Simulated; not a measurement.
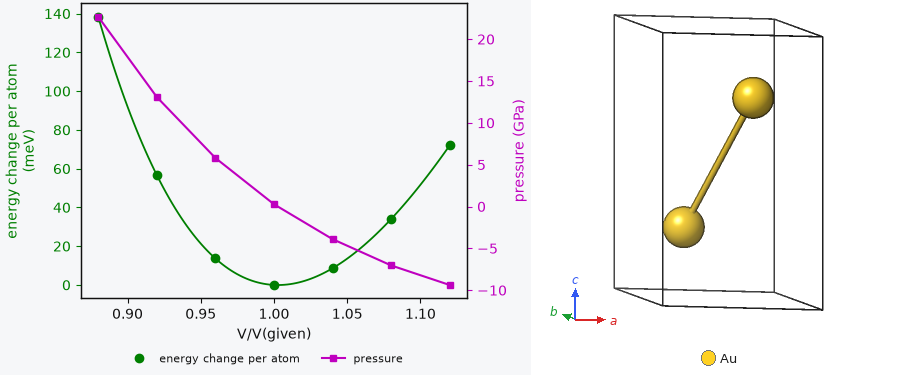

The figure shows the energy change per atom and pressure against V/V(given) for Au, space group P6_3/mmc (No. 194). The conventional cell is drawn beside the plot.

Cell as given: a = 2.943 Å, b = 2.943 Å, c = 4.939 Å, α = 90.00°, β = 90.00°, γ = 120.00°; 2 atoms.

Method: plane-wave DFT, scalar-relativistic PAW made under PBE with cores redone for the functional, no dispersion; the given relaxed cell is scaled uniformly, energy at zero smearing counts from the unscaled cell, pressure at the given Fermi-Dirac smearing is positive in compression. Level: RPBE, no spin polarisation.

```json
{"setting": "wave cutoff", "value": "420 eV"}
{"setting": "smearing width", "value": "0.1 eV"}
{"setting": "k mesh", "value": "14×14×7"}
```

V(given) is 18.52 Å³/atom.

How stiff is the solid, and where is its volume at rest?

A third-order Birch–Murnaghan fit gives V0 = 18.57 Å³/atom, B0 = 118 GPa and B′ = 6.0.

What does the pressure do across the range?

It falls from 22.67 GPa at V/V(given) 0.88 to −9.38 GPa at 1.12, and changes sign near 1.00.

Timing: 7 timed runs behind this (RPBE equation of state; inputs of 2 atoms) took 1.7 to 3.1 s of wall time each (median 2.8 s), on 2 threads of Intel Xeon Platinum 8259CL (Skylake/Cascade Lake). The hosts were shared, and the program was a development build.
